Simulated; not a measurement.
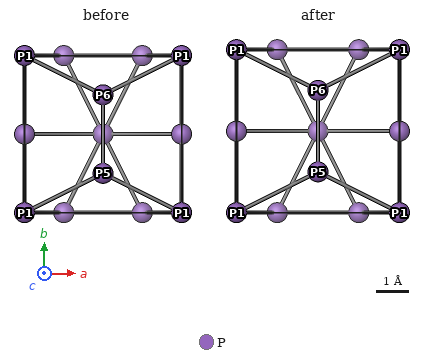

The structure of solid P (a generated structure, set up in Pm-3n) before (left) and after (right) a relaxation, at one scale.

The picture is a ball-and-stick view of the cell of the calculation, seen along the c axis.

Phase: A15.

Theory: DFT, BLYP, plane waves (420 eV) with PAW, scalar-relativistic. Settings: plane-wave cutoff 420 eV; k-point mesh 5 × 5 × 5; occupations fermi dirac; smearing width 0.1 eV; no spin polarisation; cell and atoms relaxed; force threshold 0.01 eV/Å; at most 60 steps.

**Describe what moved and what it gained.**

The energy falls by 44.7 meV per atom in 4 accepted moves (6 points after the start). All forces vanish by symmetry, so only the cell relaxes. Pressure: 8.64 GPa at the start and 0.00 GPa at the end. At 2 points the geometry stayed and the basis and grid were re-selected for the new cell (energy shift of 0.9 meV per atom at most each time). No atom moves by more than 0.005 Å relative to the cell. The drawn cell changes as follows: a = b = c 4.957 → 5.144 Å (+3.8 %); the volume changes by +11.8 %. Near-neighbour distances that change, for instance: P–P 2.771 → 2.876 Å, P–P 2.478 → 2.572 Å. The space group stays Pm-3n (No. 223). Cost: 2.9 s on 4 threads of AMD EPYC 9R14 (Zen 4), on a shared host, peak memory 0.48 GiB.
